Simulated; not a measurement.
## Band-structure calculation of KCaI₃

KCaI₃ (P4/mmm, 5 atoms in the cell), computed with DFT, PBE, plane waves, PAW, no spin polarisation.

The structure was built on a prototype by a generator; it need not be a known phase. The geometry comes from this level: r2SCAN (a point of a series of strains). It belongs to a series of runs on one base structure; here: uniaxial_z strain -1.0%. Figures and captions count atoms from 1; the log counts them from 0 in places.

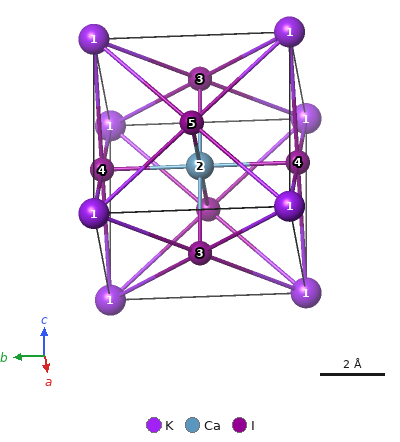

Figure 1. The structure (ball-and-stick view of the cell of the calculation, seen at an oblique angle; atoms are numbered from 1 in the order of the input).

Input file:
```yaml
crystal:
  lattice:
    - [6.1410212709, 0.0, 0.0]
    - [0.0, 6.1410212709, 0.0]
    - [0.0, 0.0, 6.0796110582]
  atoms:
    - { symbol: K, position: [0.0, 0.0, 0.0] }
    - { symbol: Ca, position: [0.5, 0.5, 0.5] }
    - { symbol: I, position: [0.5, 0.5, 0.0] }
    - { symbol: I, position: [0.5, 0.0, 0.5] }
    - { symbol: I, position: [0.0, 0.5, 0.5] }
kpoints:
  mp_grid: { grid: [4, 4, 4] }
  band_path:
    path: [[0.0, 0.0, 0.0], [0.0, 0.5, 0.0], [0.5, 0.5, 0.0], [0.5, 0.5, 0.5]]
    npoints: 1
hamiltonian:
  xc: pbe
scf:
  occupations: { method: fermi_dirac, width: 0.02 }
  n_extra_bands: 5
output:
  forces: true
  stress: true
  eigenvalues: true
  write_density: true
  write_potential: true
  elf: true
  volumetric_format: npy
```

Run on 2 threads of Intel Xeon (Sapphire Rapids), 64 GiB of memory available, shared host.

Launch command:
```bash
dft run input.yaml --threads 2 --pin off --max-ram 2211MiB --backend cpu --events-out ev --progress --plain --runs-dir out
```

What the program printed:
```
scf.n_extra_bands = 5 over 35 filled bands (N_el = 70.0): the run solves 40 bands
Engine: dft, x86_64-unknown-linux-gnu
Pseudopotentials: kind: paw
Pseudopotential: K, paw, valence charge 9, recommended cutoff 420 eV (normal), K.paw
Pseudopotential: Ca, paw, valence charge 10, recommended cutoff 420 eV (normal), Ca.paw
Pseudopotential: I, paw, valence charge 17, recommended cutoff 420 eV (normal), I.paw
Functional definition: PBE
  parameter kappa = 0.804
  parameter beta = 0.06672455060314922
  exchange = pbe_x(kappa = kappa, mu = beta*pi^2/3)
  correlation = pbe_c(beta = beta)
Crystal: 5 atoms, lattice volume = 229.275 Å³
Basis set: ecut = 420 eV, 4481 PW (Γ), exchange–correlation on 90×90×90 points (8 copies of the dense FFT grid, shifted against one another)
Bands: 40, of which v1, the nominal top of the filled ones, is band 35 counted from 1 (34 counted from 0)
Symmetry: 16 space group operations
Space group: P4/mmm (ITA 123), of the structure as read, at distance tolerance 6.1e-5 Å
k-points: 18 of 64
Non-local potential: K, projectors of the file, l = 0: 3, l = 1: 2, l = 2: 2
Non-local potential: Ca, projectors of the file, l = 0: 3, l = 1: 2, l = 2: 2
Non-local potential: I, projectors of the file, l = 0: 2, l = 1: 2, l = 2: 2, l = 3: 2
PAW form: soft (Blöchl's): semilocal exchange-correlation on the pseudo side does not see the compensation charge
PAW one-centre angular grid: K, 110 points (default); XC on 64 Gauss nodes
PAW one-centre angular grid: Ca, 110 points (default); XC on 64 Gauss nodes
PAW one-centre angular grid: I, 590 points (default); XC on 64 Gauss nodes
Initial density: superposition of atomic densities (neutral atoms: chi_scale 0, normalization atom), corrected by the library's trained network
Initial wavefunctions: pseudopotential atomic-orbital guess
Functional: x = pbe(κ = 0.804, μ = 0.2195149727645171), c = pbe(β = 0.06672455060314922)
SCF iter   1: F=—  HF=-25900.887801 eV  |F-HF|=—  |Δ(HF+E_count)|=         —  Δρ=6.28e-4  dr2=1.53e-3  ethr=1.77e-3  ⟨swp⟩=14.6  Hψ=3983  notcnv=0
preconditioner: auto → Resta (q_TF=auto, 2.239 Å⁻¹)  ε∞=2.7  [insulator: Δε(μ)=3.257 eV  Ē_g=10.294 eV  σ=0.020 eV  W_gap=1.00  n_scr=32 (ndim 8)  ℏωp=13.4 eV  f_vac=0.205  D(μ)=0.00/eV (n_scr^D=0)  ε∞_Penn≈2.7]
SCF iter   2: F=—  HF=-25900.889366 eV  |F-HF|=—  |Δ(HF+E_count)|=   1.56e-3  Δρ=4.66e-4  dr2=1.16e-3  ethr=2.18e-6  ⟨swp⟩=3.1  Hψ=1721  notcnv=0  defer=18
SCF iter   3: F=—  HF=-25900.889176 eV  |F-HF|=—  |Δ(HF+E_count)|=   1.90e-4  Δρ=3.00e-4  dr2=4.94e-4  ethr=1.66e-6  ⟨swp⟩=2.1  Hψ=859  notcnv=0  defer=18
SCF iter   4: F=—  HF=-25900.889152 eV  |F-HF|=—  |Δ(HF+E_count)|=   2.33e-5  Δρ=1.78e-4  dr2=1.43e-4  ethr=7.06e-7  ⟨swp⟩=2.0  Hψ=887  notcnv=0  defer=18
SCF iter   5: F=—  HF=-25900.889351 eV  |F-HF|=—  |Δ(HF+E_count)|=   1.99e-4  Δρ=1.70e-4  dr2=1.41e-4  ethr=2.04e-7  ⟨swp⟩=2.7  Hψ=1492  notcnv=0  defer=18
SCF iter   6: F=—  HF=-25900.889312 eV  |F-HF|=—  |Δ(HF+E_count)|=   3.90e-5  Δρ=1.15e-4  dr2=7.36e-5  ethr=2.01e-7  ⟨swp⟩=1.3  Hψ=709  notcnv=0  defer=18
SCF iter   7: F=—  HF=-25900.889264 eV  |F-HF|=—  |Δ(HF+E_count)|=   4.81e-5  Δρ=4.50e-5  dr2=1.03e-5  ethr=1.05e-7  ⟨swp⟩=2.1  Hψ=957  notcnv=0  defer=18
SCF iter   8: F=-25900.889259 eV  HF=-25900.889259 eV  |F-HF|=9.80e-9  |Δ(HF+E_count)|=   4.97e-6  Δρ=4.01e-6  dr2=2.64e-8  ethr=1.43e-10  ⟨swp⟩=14.3  Hψ=6291  notcnv=0
SCF 1 converged in 8 iterations: F = -25900.889259 eV  dr2 = 2.64e-8
  greatest PAW one-centre occupation: 0.999 electrons in one spin orbital (limit 2), on the I atom at site 2 (counted from 0), in its partial waves of l = 2
```

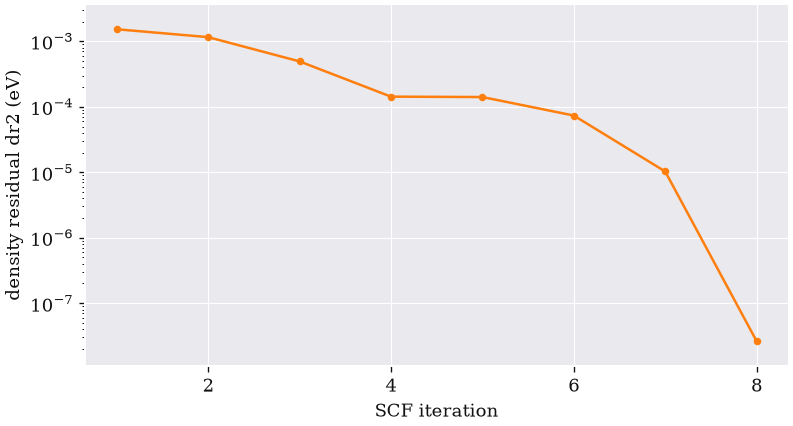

Figure 2. Convergence of the self-consistent field: density residual dr2 against the SCF iteration. The residual falls at every step.

```
NSCF: frozen V_eff on 4 k-points
SCF converged after 8 iterations
Free energy (F): -25900.889259 eV
Harris-Foulkes:  -25900.889259 eV  (|F-HF|=9.80e-9)
Internal energy: -25900.889259 eV  (E = F + TS)
E sigma→0 (E₀):  -25900.889259 eV
Fermi energy:    4.654360 eV
--- Per-component energies (eV) ---
  E_band       = -1525.112644
  E_kinetic    = 1097.661704
  E_local      = -8553.281971  (includes V_loc(G=0)·N_el)
  E_nonlocal   = -194.452666
  E_hartree    = 4097.102061
  E_xc         = -656.659250
  E_vxc        = -721.916160  (∫ρ·V_xc dr)
  E_paw        = -16091.327431  (= ΣΔE_a)
  E_vpaw       = -1347.326327  (= ΣTr[D̂ρ^β])
  E_aug_tail   = -0.000038  (compensation charges beyond the density's cutoff)
  E_ewald      = -5599.931668
  E_smearing   = -0.000000  (= −TS)
  E_closure    = 0.000000  (closes the sum)
  Σ components = -25900.889259   (vs F -25900.889259, Δ=0.00e0)
--- Forces (eV/Å), atoms counted from 1 ---
  atom   1  K     -0.00000000     0.00000000     0.00000000
  atom   2  Ca     0.00000000    -0.00000000    -0.00000000
  atom   3  I      0.00000000    -0.00000000    -0.00000000
  atom   4  I      0.00000000    -0.00000000    -0.00000000
  atom   5  I      0.00000000     0.00000000     0.00000000
  max |Σ_I F_I| component: 2.65e-28 eV/Å
--- Stress (GPa, compression-positive) ---
        0.336536       0.000000       0.000000
        0.000000       0.336536       0.000000
        0.000000       0.000000       0.636657
  P = ⅓ Tr σ = 0.4366 GPa (4.366 kbar)
--- Band table (eV; the first three rows and the last of 18) ---
  k-point 0: bands = ["-40.4057", "-40.3887", "-40.3881", "-40.3818", "-40.3818", "-40.3662", "-40.3656", "-40.3649", "-40.3649", "-40.3377", "-40.3372", "-40.3217", "-40.3217", "-40.3212", "-40.3210", "-36.9123", "-26.9706", "-17.9435", "-17.9409", "-17.9409", "-10.4211", "-10.4211", "-10.4205", "-8.3557", "-7.9181", "-7.9062", "0.9239", "0.9239", "0.9314", "2.3466", "2.3466", "2.3555", "2.6655", "2.6667", "2.6667", "6.2677", "6.7205", "6.7205", "6.7274", "7.4691"]
  k-point 1: bands = ["-40.4056", "-40.3887", "-40.3881", "-40.3818", "-40.3818", "-40.3662", "-40.3656", "-40.3649", "-40.3649", "-40.3377", "-40.3372", "-40.3217", "-40.3217", "-40.3212", "-40.3210", "-36.9125", "-26.9706", "-17.9456", "-17.9408", "-17.9408", "-10.4226", "-10.4209", "-10.4209", "-8.2861", "-7.9477", "-7.9043", "0.8894", "1.0257", "1.0257", "2.1315", "2.1784", "2.1784", "2.2673", "2.5731", "2.5731", "6.7814", "6.8292", "7.2289", "7.2289", "7.6528"]
  k-point 2: bands = ["-40.4055", "-40.3887", "-40.3881", "-40.3818", "-40.3818", "-40.3662", "-40.3656", "-40.3649", "-40.3649", "-40.3377", "-40.3372", "-40.3217", "-40.3217", "-40.3212", "-40.3210", "-36.9127", "-26.9706", "-17.9477", "-17.9407", "-17.9407", "-10.4246", "-10.4208", "-10.4208", "-8.1936", "-7.9998", "-7.9024", "0.8795", "1.1742", "1.1742", "1.6723", "1.9263", "1.9263", "2.1846", "2.5371", "2.5371", "6.8400", "7.6320", "7.8401", "7.8401", "7.8891"]
  k-point 17: bands = ["-40.4055", "-40.3882", "-40.3882", "-40.3818", "-40.3818", "-40.3659", "-40.3659", "-40.3650", "-40.3649", "-40.3377", "-40.3372", "-40.3217", "-40.3216", "-40.3211", "-40.3211", "-36.9134", "-26.9706", "-17.9474", "-17.9442", "-17.9442", "-10.4223", "-10.4223", "-10.4220", "-7.9897", "-7.9689", "-7.9689", "-0.1825", "1.0868", "1.0868", "1.1157", "1.5956", "1.6211", "2.9818", "3.0022", "3.0022", "6.8612", "8.3173", "8.3293", "8.3293", "8.3536"]
```

File bands.tsv:
```
# k_distance	band_0	band_1	band_2	band_3	band_4	band_5	band_6	band_7	band_8	band_9	band_10	band_11	band_12	band_13	band_14	band_15	band_16	band_17	band_18	band_19	band_20	band_21	band_22	band_23	band_24	band_25	band_26	band_27	band_28	band_29	band_30	band_31	band_32	band_33	band_34	band_35	band_36	band_37	band_38	band_39
# fermi_ev = 4.654360
# lock_threshold_ev = 1e-6
# [0, 0, 0] at k_distance = 0.000000
# [0, 0.5, 0] at k_distance = 0.511575
# [0.5, 0.5, 0] at k_distance = 1.023150
# [0.5, 0.5, 0.5] at k_distance = 1.539892
# levels_relative_to = fermi_ev
# free_energy_ev = -25900.889259
# largest_residual_norms_ev = 6.874e-4 7.537e-4 8.764e-4 7.883e-4 8.518e-4 7.638e-4 1.145e-3 1.056e-3 8.957e-4 8.072e-4 1.084e-3 1.102e-3 9.250e-4 7.705e-4 1.126e-3 2.248e-4 1.673e-3 1.532e-3 1.481e-3 1.134e-3 8.280e-4 1.057e-3 1.123e-3 1.114e-3 1.176e-3 1.272e-3 1.098e-3 1.679e-3 1.041e-3 1.369e-3 1.459e-3 1.004e-3 1.391e-3 8.934e-4 1.417e-3 1.405e-3 1.507e-3 2.272e-3 1.019e-3 2.095e-3
0.000000	-45.060067	-45.043047	-45.042428	-45.036165	-45.036165	-45.020553	-45.019914	-45.019260	-45.019260	-44.992091	-44.991545	-44.976043	-44.976043	-44.975580	-44.975380	-41.566695	-31.625010	-22.597892	-22.595260	-22.595260	-15.075421	-15.075421	-15.074909	-13.010073	-12.572432	-12.560555	-3.730414	-3.730414	-3.722931	-2.307723	-2.307723	-2.298874	-1.988813	-1.987683	-1.987683	1.613362	2.066160	2.066160	2.073070	2.814726
0.511575	-45.060061	-45.042735	-45.042573	-45.036169	-45.036158	-45.020234	-45.020233	-45.019267	-45.019264	-44.992091	-44.991539	-44.976047	-44.976043	-44.975480	-44.975479	-41.567010	-31.624995	-22.598853	-22.597744	-22.595112	-15.079257	-15.075202	-15.074683	-12.870100	-12.633822	-12.565808	-3.715876	-3.501277	-3.491868	-2.996587	-2.703521	-2.693858	-2.466134	-2.109768	-2.102174	2.169172	3.020555	3.129386	3.143562	3.207697
1.023150	-45.060055	-45.042573	-45.042573	-45.036157	-45.036157	-45.020240	-45.020240	-45.019309	-45.019226	-44.992097	-44.991536	-44.976079	-44.976006	-44.975480	-44.975480	-41.567325	-31.624980	-22.598703	-22.598703	-22.597594	-15.077868	-15.077868	-15.074460	-12.738658	-12.625678	-12.625678	-4.286090	-3.618713	-3.170298	-3.042258	-2.698927	-2.698927	-2.696867	-2.696867	-1.687015	3.170284	3.170284	3.197195	3.425764	3.634652
1.539892	-45.059849	-45.042582	-45.042582	-45.036157	-45.036157	-45.020244	-45.020244	-45.019314	-45.019224	-44.992102	-44.991542	-44.976085	-44.976002	-44.975484	-44.975484	-41.567719	-31.624962	-22.601798	-22.598520	-22.598520	-15.076612	-15.076612	-15.076316	-12.644098	-12.623240	-12.623240	-4.836895	-3.567539	-3.567539	-3.538611	-3.058801	-3.033254	-1.672566	-1.652192	-1.652192	2.206845	3.662974	3.674969	3.674969	3.699194
```

File rho_z.tsv:
```
# z_ang	rho[e/angstrom^3]
# format = dft-planar-average/11
# lattice	6.141021271	0.000000000	0.000000000
# lattice	0.000000000	6.141021271	0.000000000
# lattice	0.000000000	0.000000000	6.079611058
# sites	5
# site	19	0.000000000	0.000000000	0.000000000
# site	20	3.070510635	3.070510635	3.039805529
# site	53	3.070510635	3.070510635	0.000000000
# site	53	3.070510635	0.000000000	3.039805529
# site	53	0.000000000	3.070510635	3.039805529
0.000000	6.228896e-1
0.135102	5.882745e-1
0.270205	4.934118e-1
0.405307	3.664962e-1
0.540410	2.477917e-1
0.675512	1.659266e-1
0.810615	1.173985e-1
0.945717	8.585180e-2
1.080820	6.506801e-2
1.215922	5.288047e-2
1.351025	4.744520e-2
1.486127	4.783903e-2
1.621230	5.399356e-2
1.756332	6.644100e-2
1.891435	8.659917e-2
2.026537	1.164365e-1
2.161639	1.589098e-1
2.296742	2.185998e-1
2.431844	3.204680e-1
2.566947	4.978356e-1
2.702049	7.316247e-1
2.837152	9.497398e-1
2.972254	1.078999e0
3.107357	1.078999e0
3.242459	9.497398e-1
3.377562	7.316247e-1
3.512664	4.978356e-1
3.647767	3.204680e-1
3.782869	2.185998e-1
3.917972	1.589098e-1
4.053074	1.164365e-1
4.188177	8.659917e-2
4.323279	6.644100e-2
4.458381	5.399356e-2
4.593484	4.783903e-2
4.728586	4.744520e-2
4.863689	5.288047e-2
4.998791	6.506801e-2
5.133894	8.585180e-2
5.268996	1.173985e-1
5.404099	1.659266e-1
5.539201	2.477917e-1
5.674304	3.664962e-1
5.809406	4.934118e-1
5.944509	5.882745e-1
```

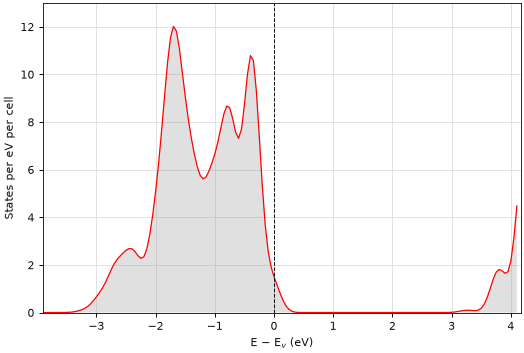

Figure 3. Density of states (the curve is built from the levels of the k mesh with Gaussians 0.3 eV wide, which also blur the band edges), with energies from the valence-band top. There is a gap of 3.27 eV on the k-point mesh. Small ripples come from the finite k-point mesh.

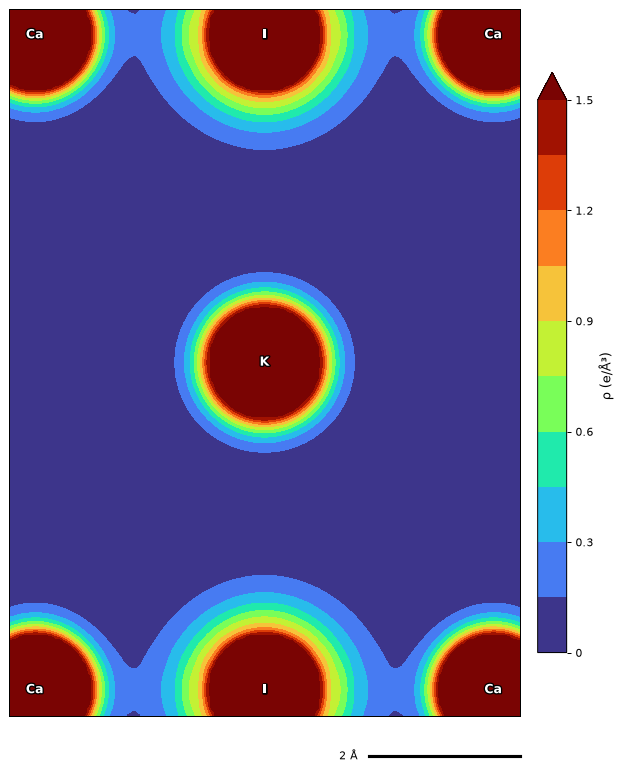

Figure 4. Valence pseudo-density on the (11̄0) plane of the conventional cell. The plane passes through K, Ca and I nuclei. Ca–I (3.04 Å): the density is about 0.21 e/Å³ at the midpoint, with its minimum of 0.17 e/Å³ about 1.3 Å from Ca. K–I (4.34 Å): ρ at the midpoint is about 0.02 e/Å³, with its minimum of 0.01 e/Å³ about 1.8 Å from K. The density dies away to nearly zero in the voids. The fields are those of the smooth PAW valence density.

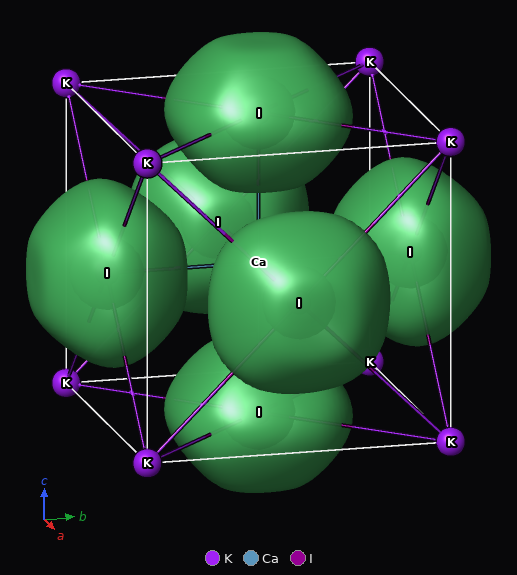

Figure 5. Isosurface of the ELF at 0.55 (green), seen slightly off an axis. Core shells and regions of very low density are left out. Sticks mark near contacts. The outline is the cell set on symmetry axes. Values along the shortest contacts: Ca–I (3.04 Å): the ELF is about 0.45 at the midpoint, which marks two separate closed shells.

Results in brief:

```csv
quantity,value
outcome,converged
space group (tolerance 0.01 Å),P4/mmm (123)
electrons treated,70
free energy,−25900.8893 eV
Fermi energy,4.654 eV
gap on the k-point mesh,3.27 eV
pressure,0.44 GPa
largest force (length of the vector),under 0.001 eV/Å
wall time,5 s (CPU time 9.1 s)
peak memory,0.59 GiB
```

Remarks:

Spin-orbit coupling is left out, which matters for I.
